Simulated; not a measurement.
**PrS: single-point calculation**

- system: PrS (Fm-3m, 4 atoms in the cell)
- method: DFT LDA+U+J, spin-orbit coupling, plane waves, PAW, U = 6 eV, J = 0.7 eV on Pr atom 1 f; U = 6 eV, J = 0.7 eV on Pr atom 3 f

The structure was built on a prototype by a generator; it need not be a known phase. The run did not end well. It belongs to a series of runs on one base structure; here: random orbitals: pairs, low filling.

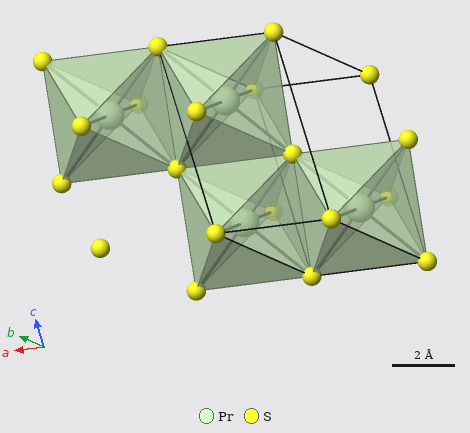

*The input geometry (polyhedral view of the reduced cell, repeated 2 × 1 × 1, seen at an oblique angle; polyhedra are completed across the faces of the cell).*

## Input
```yaml
crystal:
  lattice:
    - [0.0, 2.86999988, 2.86999988]
    - [2.86999988, 0.0, 2.86999988]
    - [5.73999976, 5.73999976, 0.0]
  atoms:
    - { symbol: Pr, position: [0.5, 0.5, 0.25], spin: 0.3, spin_axis: [0.57735, 0.57735, 0.57735] }
    - { symbol: S, position: [0.0, 0.0, 0.0] }
    - { symbol: Pr, position: [0.5, 0.5, 0.75], spin: 0.3, spin_axis: [-0.57735, -0.57735, -0.57735] }
    - { symbol: S, position: [0.0, 0.0, 0.5] }
basis:
  ecutwfc: 420
  ecutrho_ratio: 4
kpoints:
  mp_grid: { grid: [6, 6, 6] }
hamiltonian:
  xc: lda
  hubbard:
    sites:
      - { site: 0, l: f, u: 6.0, j: 0.7, starting_ns: [{ occupation_matrix: s0 }] }
      - { site: 2, l: f, u: 6.0, j: 0.7, starting_ns: [{ occupation_matrix: s2 }] }
    occupation_matrices:
      s0:
        spinor_matrix:
          - [[0.20603, 0.0], [0.0, -0.32369], [0.0, 0.0], [0.0, 0.0], [0.0, 0.0], [0.0, 0.0], [0.0, 0.0], [0.06809, -0.06809], [-0.11848, -0.11848], [0.0, 0.0], [0.0, 0.0], [0.0, 0.0], [0.0, 0.0], [0.0, 0.0]]
          - [[0.0, 0.32369], [0.73413, 0.0], [0.0, 0.0], [0.0, 0.0], [0.0, 0.0], [0.0, 0.08673], [0.0, 0.0], [0.11848, 0.11848], [0.0, 0.0], [0.0, 0.0], [0.0, 0.0], [0.0, 0.0], [-0.11848, -0.11848], [0.0, 0.0]]
          - [[0.0, 0.0], [0.0, 0.0], [0.02, 0.0], [0.0, 0.0], [0.0, 0.0], [0.0, 0.0], [0.0, 0.0], [0.0, 0.0], [0.0, 0.0], [0.0, 0.0], [0.0, 0.0], [0.0, 0.0], [0.0, 0.0], [0.0, 0.0]]
          - [[0.0, 0.0], [0.0, 0.0], [0.0, 0.0], [0.02, 0.0], [0.0, 0.0], [0.0, 0.0], [0.0, 0.0], [0.0, 0.0], [0.0, 0.0], [0.0, 0.0], [0.0, 0.0], [0.0, 0.0], [0.0, 0.0], [0.0, 0.0]]
          - [[0.0, 0.0], [0.0, 0.0], [0.0, 0.0], [0.0, 0.0], [0.02, 0.0], [0.0, 0.0], [0.0, 0.0], [0.0, 0.0], [0.0, 0.0], [0.0, 0.0], [0.0, 0.0], [0.0, 0.0], [0.0, 0.0], [0.0, 0.0]]
          - [[0.0, 0.0], [0.0, -0.08673], [0.0, 0.0], [0.0, 0.0], [0.0, 0.0], [0.06985, 0.0], [0.0, 0.0], [0.0, 0.0], [0.11848, 0.11848], [0.0, 0.0], [0.0, 0.0], [0.0, 0.0], [-0.06809, 0.06809], [0.0, 0.0]]
          - [[0.0, 0.0], [0.0, 0.0], [0.0, 0.0], [0.0, 0.0], [0.0, 0.0], [0.0, 0.0], [0.02, 0.0], [0.0, 0.0], [0.0, 0.0], [0.0, 0.0], [0.0, 0.0], [0.0, 0.0], [0.0, 0.0], [0.0, 0.0]]
          - [[0.06809, 0.06809], [0.11848, -0.11848], [0.0, 0.0], [0.0, 0.0], [0.0, 0.0], [0.0, 0.0], [0.0, 0.0], [0.06985, 0.0], [0.0, -0.08673], [0.0, 0.0], [0.0, 0.0], [0.0, 0.0], [0.0, 0.0], [0.0, 0.0]]
          - [[-0.11848, 0.11848], [0.0, 0.0], [0.0, 0.0], [0.0, 0.0], [0.0, 0.0], [0.11848, -0.11848], [0.0, 0.0], [0.0, 0.08673], [0.73413, 0.0], [0.0, 0.0], [0.0, 0.0], [0.0, 0.0], [0.0, 0.32369], [0.0, 0.0]]
          - [[0.0, 0.0], [0.0, 0.0], [0.0, 0.0], [0.0, 0.0], [0.0, 0.0], [0.0, 0.0], [0.0, 0.0], [0.0, 0.0], [0.0, 0.0], [0.02, 0.0], [0.0, 0.0], [0.0, 0.0], [0.0, 0.0], [0.0, 0.0]]
          - [[0.0, 0.0], [0.0, 0.0], [0.0, 0.0], [0.0, 0.0], [0.0, 0.0], [0.0, 0.0], [0.0, 0.0], [0.0, 0.0], [0.0, 0.0], [0.0, 0.0], [0.02, 0.0], [0.0, 0.0], [0.0, 0.0], [0.0, 0.0]]
          - [[0.0, 0.0], [0.0, 0.0], [0.0, 0.0], [0.0, 0.0], [0.0, 0.0], [0.0, 0.0], [0.0, 0.0], [0.0, 0.0], [0.0, 0.0], [0.0, 0.0], [0.0, 0.0], [0.02, 0.0], [0.0, 0.0], [0.0, 0.0]]
          - [[0.0, 0.0], [-0.11848, 0.11848], [0.0, 0.0], [0.0, 0.0], [0.0, 0.0], [-0.06809, -0.06809], [0.0, 0.0], [0.0, 0.0], [0.0, -0.32369], [0.0, 0.0], [0.0, 0.0], [0.0, 0.0], [0.20603, 0.0], [0.0, 0.0]]
          - [[0.0, 0.0], [0.0, 0.0], [0.0, 0.0], [0.0, 0.0], [0.0, 0.0], [0.0, 0.0], [0.0, 0.0], [0.0, 0.0], [0.0, 0.0], [0.0, 0.0], [0.0, 0.0], [0.0, 0.0], [0.0, 0.0], [0.02, 0.0]]
      s2:
        spinor_matrix:
          - [[0.06985, 0.0], [0.0, -0.08673], [0.0, 0.0], [0.0, 0.0], [0.0, 0.0], [0.0, 0.0], [0.0, 0.0], [-0.06809, 0.06809], [0.11848, 0.11848], [0.0, 0.0], [0.0, 0.0], [0.0, 0.0], [0.0, 0.0], [0.0, 0.0]]
          - [[0.0, 0.08673], [0.73413, 0.0], [0.0, 0.0], [0.0, 0.0], [0.0, 0.0], [0.0, 0.32369], [0.0, 0.0], [-0.11848, -0.11848], [0.0, 0.0], [0.0, 0.0], [0.0, 0.0], [0.0, 0.0], [0.11848, 0.11848], [0.0, 0.0]]
          - [[0.0, 0.0], [0.0, 0.0], [0.02, 0.0], [0.0, 0.0], [0.0, 0.0], [0.0, 0.0], [0.0, 0.0], [0.0, 0.0], [0.0, 0.0], [0.0, 0.0], [0.0, 0.0], [0.0, 0.0], [0.0, 0.0], [0.0, 0.0]]
          - [[0.0, 0.0], [0.0, 0.0], [0.0, 0.0], [0.02, 0.0], [0.0, 0.0], [0.0, 0.0], [0.0, 0.0], [0.0, 0.0], [0.0, 0.0], [0.0, 0.0], [0.0, 0.0], [0.0, 0.0], [0.0, 0.0], [0.0, 0.0]]
          - [[0.0, 0.0], [0.0, 0.0], [0.0, 0.0], [0.0, 0.0], [0.02, 0.0], [0.0, 0.0], [0.0, 0.0], [0.0, 0.0], [0.0, 0.0], [0.0, 0.0], [0.0, 0.0], [0.0, 0.0], [0.0, 0.0], [0.0, 0.0]]
          - [[0.0, 0.0], [0.0, -0.32369], [0.0, 0.0], [0.0, 0.0], [0.0, 0.0], [0.20603, 0.0], [0.0, 0.0], [0.0, 0.0], [-0.11848, -0.11848], [0.0, 0.0], [0.0, 0.0], [0.0, 0.0], [0.06809, -0.06809], [0.0, 0.0]]
          - [[0.0, 0.0], [0.0, 0.0], [0.0, 0.0], [0.0, 0.0], [0.0, 0.0], [0.0, 0.0], [0.02, 0.0], [0.0, 0.0], [0.0, 0.0], [0.0, 0.0], [0.0, 0.0], [0.0, 0.0], [0.0, 0.0], [0.0, 0.0]]
          - [[-0.06809, -0.06809], [-0.11848, 0.11848], [0.0, 0.0], [0.0, 0.0], [0.0, 0.0], [0.0, 0.0], [0.0, 0.0], [0.20603, 0.0], [0.0, -0.32369], [0.0, 0.0], [0.0, 0.0], [0.0, 0.0], [0.0, 0.0], [0.0, 0.0]]
          - [[0.11848, -0.11848], [0.0, 0.0], [0.0, 0.0], [0.0, 0.0], [0.0, 0.0], [-0.11848, 0.11848], [0.0, 0.0], [0.0, 0.32369], [0.73413, 0.0], [0.0, 0.0], [0.0, 0.0], [0.0, 0.0], [0.0, 0.08673], [0.0, 0.0]]
          - [[0.0, 0.0], [0.0, 0.0], [0.0, 0.0], [0.0, 0.0], [0.0, 0.0], [0.0, 0.0], [0.0, 0.0], [0.0, 0.0], [0.0, 0.0], [0.02, 0.0], [0.0, 0.0], [0.0, 0.0], [0.0, 0.0], [0.0, 0.0]]
          - [[0.0, 0.0], [0.0, 0.0], [0.0, 0.0], [0.0, 0.0], [0.0, 0.0], [0.0, 0.0], [0.0, 0.0], [0.0, 0.0], [0.0, 0.0], [0.0, 0.0], [0.02, 0.0], [0.0, 0.0], [0.0, 0.0], [0.0, 0.0]]
          - [[0.0, 0.0], [0.0, 0.0], [0.0, 0.0], [0.0, 0.0], [0.0, 0.0], [0.0, 0.0], [0.0, 0.0], [0.0, 0.0], [0.0, 0.0], [0.0, 0.0], [0.0, 0.0], [0.02, 0.0], [0.0, 0.0], [0.0, 0.0]]
          - [[0.0, 0.0], [0.11848, -0.11848], [0.0, 0.0], [0.0, 0.0], [0.0, 0.0], [0.06809, 0.06809], [0.0, 0.0], [0.0, 0.0], [0.0, -0.08673], [0.0, 0.0], [0.0, 0.0], [0.0, 0.0], [0.06985, 0.0], [0.0, 0.0]]
          - [[0.0, 0.0], [0.0, 0.0], [0.0, 0.0], [0.0, 0.0], [0.0, 0.0], [0.0, 0.0], [0.0, 0.0], [0.0, 0.0], [0.0, 0.0], [0.0, 0.0], [0.0, 0.0], [0.0, 0.0], [0.0, 0.0], [0.02, 0.0]]
    ns_hold: { iters: 12 }
scf:
  occupations: { method: gaussian, width: 0.05 }
  lower_state_search: "off"
  max_iter: 150
output:
  forces: true
  stress: true
  eigenvalues: true
  populations: true
  hubbard: { sites: [{ site: 0, l: f }, { site: 2, l: f }] }
magnetization:
  noncollinear: true
  spin_orbit: true
```

Machine: 4 threads of AMD EPYC (Zen 3), 24 GiB of memory available, shared host.

Run as:
```bash
dft run input.yaml --threads 4 --pin off --max-ram 6144MiB --backend cpu --events-out ev --progress --plain --runs-dir out
```

## Log
```
Warning: crystal.symmetry: narrowed to the stabiliser of the occupation matrices — unitary ops 4 → 2, anti-unitary 4 → 0; lowered by the specified shells (site 0, l: f), (site 2, l: f); largest admitted image defect 2.2e-16, smallest excluded 6.5e-1 — at a splitting's scale: the group the occupation matrices' own texture admits
Warning: output.stress: scf.convergence.dr2_threshold = 1e-7 eV (the SCF's general default) is looser than the 4e-10 eV advised for a printed stress (1e-10 eV for each atom of the cell: 4). What an SCF threshold leaves in a stress goes as its square root, and in the free energy as the threshold itself, and one threshold admits the most on a small cell: of the crystals measured, under no hybrid functional and no lock of the moments, on runs that ended without the residual-converged pass, on stresses that held no estimate of that error, the worst erred by over 100 MPa in a component at 1e-7 eV an atom and by under 5 at 1e-10. Set scf.convergence.dr2_threshold to 4e-10 eV or tighter. The threshold is an SCF's pass mark: one that does not reach it within its budget of iterations ends unconverged, or closes short of it on a stop that the run arms, and scf.convergence.dr2_threshold's page says what that costs each kind of run
Pr: projections on atomic orbitals take those of the free atom [Kr 4d10] 4f3 5s2 5p6 5d0 6s2, of charge +0.00 (hamiltonian.pseudopotentials.projection_atoms); the dataset's partial waves leave at most 1.5e-3 of an orbital's norm unspanned inside its sphere
S: projections on atomic orbitals take those of the free atom [Ne] 3s2 3p4, of charge +0.00 (hamiltonian.pseudopotentials.projection_atoms); the dataset's partial waves leave at most 1.5e-11 of an orbital's norm unspanned inside its sphere
band count auto-derived: 72, from the close of a first SCF at 46 (N_el = 38.0; filled up to band 38; 46 by the electrons, moments and atoms)
Engine: dft, x86_64-unknown-linux-gnu
Pseudopotentials: kind: paw_fr
Pseudopotential: Pr, paw_fr, valence charge 13, recommended cutoff 420 eV (normal), Pr.paw#standard-fr
Pseudopotential: S, paw_fr, valence charge 6, recommended cutoff 420 eV (normal), S.paw#standard-fr
Functional definition: SPW92
  exchange = slater_x
  correlation = pw_c
Crystal: 4 atoms, lattice volume = 94.560 Å³
Basis set: ecut = 420 eV, 1853 PW (Γ)
Bands: 46, of which v1, the nominal top of the filled ones, is band 38 counted from 1 (37 counted from 0)
Symmetry: 2 space group operations
k-points: 112 of 216
Projection manifold: j_resolved (fully-relativistic pseudo-atomic orbitals)
Non-local potential: Pr, projectors of the file, l = 0: 3, l = 1: 4, l = 2: 4, l = 3: 6
Non-local potential: S, projectors of the file, l = 0: 2, l = 1: 4, l = 2: 4
PAW form: soft (Blöchl's): semilocal exchange-correlation on the pseudo side does not see the compensation charge
PAW frozen core: Pr, regenerated for the run's functional, and the local potential with it (the file was generated under x = pbe(κ = 0.804, μ = 0.2195149727645171), c = pbe(β = 0.06672455060314922))
PAW frozen core: S, regenerated for the run's functional, and the local potential with it (the file was generated under x = pbe(κ = 0.804, μ = 0.2195149727645171), c = pbe(β = 0.06672455060314922))
PAW one-centre angular grid: Pr, 590 points (default); XC on 64 Gauss nodes
PAW one-centre angular grid: S, 110 points (default); XC on 64 Gauss nodes
Initial density: superposition of atomic densities (chi_scale 0.1, normalization cell, long waves kept (reshape's long-wave potential 0.00 eV rms))
Starting moments: Σ|m| = 0.6 μB on 2 of 4 sites
Initial wavefunctions: pseudopotential atomic-orbital guess
Functional: x = slater, c = lda
SCF iter   1: F=—  HF=-15260.004274 eV  |F-HF|=—  |Δ(HF+E_count)|=         —  Δρ=5.73e-2  dr2=2.82e0  dr2_m=1.77e-1  ethr=3.10e-3  |M|=4.95e-2 ∫|m|=6.08e-1 μB  |m|>n=0.0e0 m-floor=3.3e-3 τ_xc=1.1e-18  β_m=0.30  ⟨swp⟩=5.5  Hψ=30286  notcnv=0
preconditioner: auto → Kerker (q_TF=auto, 2.344 Å⁻¹)  [metal: Δε(μ)=0.008 eV  Ē_g=10.440 eV  σ=0.050 eV  W_gap=0.09  n_scr=22 (ndim 8)  ℏωp=22.3 eV  f_vac=0.000  D(μ)=4.98/eV (n_scr^D=36)]
spin=Noncollinear: Kerker preconditioning applied to the charge; magnetization (m_x, m_y, m_z) channels mix plain (no charge-response kernel on spin).
SCF iter   2: F=—  HF=-15259.212744 eV  |F-HF|=—  |Δ(HF+E_count)|=   7.92e-1  Δρ=3.33e-2  dr2=6.45e-1  dr2_m=1.41e-1  ethr=3.10e-3  |M|=3.88e-2 ∫|m|=7.07e-1 μB  |m|>n=0.0e0 m-floor=0.0e0 τ_xc=1.1e-18  β_m=0.30  ⟨swp⟩=7.0  Hψ=14961  notcnv=0  defer=30
SCF iter   3: F=—  HF=-15258.928304 eV  |F-HF|=—  |Δ(HF+E_count)|=   2.84e-1  Δρ=1.37e-2  dr2=1.22e-1  dr2_m=1.04e-1  ethr=1.70e-3  |M|=4.43e-2 ∫|m|=8.01e-1 μB  |m|>n=0.0e0 m-floor=0.0e0 τ_xc=7.3e-19  β_m=0.30  ⟨swp⟩=5.9  Hψ=12061  notcnv=0  defer=176
SCF iter   4: F=—  HF=-15258.914138 eV  |F-HF|=—  |Δ(HF+E_count)|=   1.42e-2  Δρ=1.01e-2  dr2=3.01e-2  dr2_m=6.58e-2  ethr=3.20e-4  |M|=4.94e-2 ∫|m|=8.50e-1 μB  |m|>n=0.0e0 m-floor=0.0e0 τ_xc=5.5e-19  β_m=0.30  ⟨swp⟩=5.7  Hψ=11657  notcnv=0  defer=204
SCF iter   5: F=—  HF=-15258.925409 eV  |F-HF|=—  |Δ(HF+E_count)|=   1.13e-2  Δρ=7.21e-3  dr2=4.23e-3  dr2_m=3.37e-2  ethr=7.92e-5  |M|=5.21e-2 ∫|m|=8.53e-1 μB  |m|>n=0.0e0 m-floor=0.0e0 τ_xc=5.4e-19  β_m=0.30  ⟨swp⟩=5.8  Hψ=12622  notcnv=0  defer=206
SCF iter   6: F=—  HF=-15258.936592 eV  |F-HF|=—  |Δ(HF+E_count)|=   1.12e-2  Δρ=5.25e-3  dr2=1.18e-3  dr2_m=1.79e-2  ethr=1.11e-5  |M|=5.44e-2 ∫|m|=8.61e-1 μB  |m|>n=0.0e0 m-floor=0.0e0 τ_xc=5.7e-19  β_m=0.30  ⟨swp⟩=4.1  Hψ=10842  notcnv=0  defer=200
SCF iter   7: F=—  HF=-15258.942133 eV  |F-HF|=—  |Δ(HF+E_count)|=   5.54e-3  Δρ=3.88e-3  dr2=9.03e-5  dr2_m=9.72e-3  ethr=3.12e-6  |M|=5.59e-2 ∫|m|=8.68e-1 μB  |m|>n=0.0e0 m-floor=0.0e0 τ_xc=6.1e-19  β_m=1.00  ⟨swp⟩=4.0  Hψ=11707  notcnv=0  defer=199
SCF iter   8: F=—  HF=-15258.945375 eV  |F-HF|=—  |Δ(HF+E_count)|=   3.24e-3  Δρ=2.95e-3  dr2=2.70e-5  dr2_m=5.34e-3  ethr=2.38e-7  |M|=5.80e-2 ∫|m|=8.75e-1 μB  |m|>n=0.0e0 m-floor=0.0e0 τ_xc=6.8e-19  β_m=1.00  ⟨swp⟩=4.0  Hψ=10464  notcnv=0  defer=195
SCF iter   9: F=—  HF=-15258.947119 eV  |F-HF|=—  |Δ(HF+E_count)|=   1.74e-3  Δρ=2.16e-3  dr2=9.75e-6  dr2_m=2.86e-3  ethr=7.09e-8  |M|=5.92e-2 ∫|m|=8.79e-1 μB  |m|>n=0.0e0 m-floor=0.0e0 τ_xc=7.3e-19  β_m=1.00  ⟨swp⟩=3.7  Hψ=10272  notcnv=0  defer=194
SCF iter  10: F=—  HF=-15258.948050 eV  |F-HF|=—  |Δ(HF+E_count)|=   9.31e-4  Δρ=1.59e-3  dr2=2.43e-6  dr2_m=1.57e-3  ethr=2.57e-8  |M|=6.02e-2 ∫|m|=8.83e-1 μB  |m|>n=0.0e0 m-floor=0.0e0 τ_xc=7.8e-19  β_m=1.00  ⟨swp⟩=4.0  Hψ=10484  notcnv=0  defer=194
SCF iter  11: F=—  HF=-15258.948549 eV  |F-HF|=—  |Δ(HF+E_count)|=   5.00e-4  Δρ=1.17e-3  dr2=2.28e-6  dr2_m=8.56e-4  ethr=6.40e-9  |M|=6.09e-2 ∫|m|=8.85e-1 μB  |m|>n=0.0e0 m-floor=0.0e0 τ_xc=8.1e-19  β_m=1.00  ⟨swp⟩=4.2  Hψ=12346  notcnv=0  defer=194
SCF iter  12: F=—  HF=-15258.948816 eV  |F-HF|=—  |Δ(HF+E_count)|=   2.66e-4  Δρ=8.57e-4  dr2=5.06e-7  dr2_m=4.62e-4  ethr=6.01e-9  |M|=6.15e-2 ∫|m|=8.87e-1 μB  |m|>n=0.0e0 m-floor=0.0e0 τ_xc=8.3e-19  β_m=1.00  ⟨swp⟩=3.8  Hψ=10473  notcnv=0  defer=193
SCF iter  13: F=—  HF=-15258.948959 eV  |F-HF|=—  |Δ(HF+E_count)|=   1.43e-4  Δρ=6.32e-4  dr2=2.91e-7  dr2_m=2.52e-4  ethr=1.33e-9  |M|=6.19e-2 ∫|m|=8.88e-1 μB  |m|>n=0.0e0 m-floor=0.0e0 τ_xc=8.6e-19  β_m=0.30  ⟨swp⟩=4.7  Hψ=14397  notcnv=0  defer=193
Mixer restart at iter 13: flushing history
SCF iter  14: F=—  HF=-15259.550254 eV  |F-HF|=—  |Δ(HF+E_count)|=         —  Δρ=7.56e-3  dr2=1.78e-2  dr2_m=8.52e-3  ethr=7.66e-10  |M|=8.59e-2 ∫|m|=1.02e0 μB  |m|>n=0.0e0 m-floor=0.0e0 τ_xc=8.8e-19  β_m=1.00  ⟨swp⟩=10.9  Hψ=29609  notcnv=0  defer=199
Error: SIGTERM received: cancelled by the caller after 14 completed SCF iterations
```

## What the run reported

| quantity | value |
| --- | --- |
| outcome | stopped at the time limit |
| space group (tolerance 0.01 Å) | Fm-3m (225) |
| wall time | 47 s (CPU time 3 min) |
| peak memory | 1.9 GiB |

The run was cut off by its time limit, so the output is incomplete. The program warns: the SCF threshold is looser than advised for the printed stress; the occupation matrices lower the symmetry.
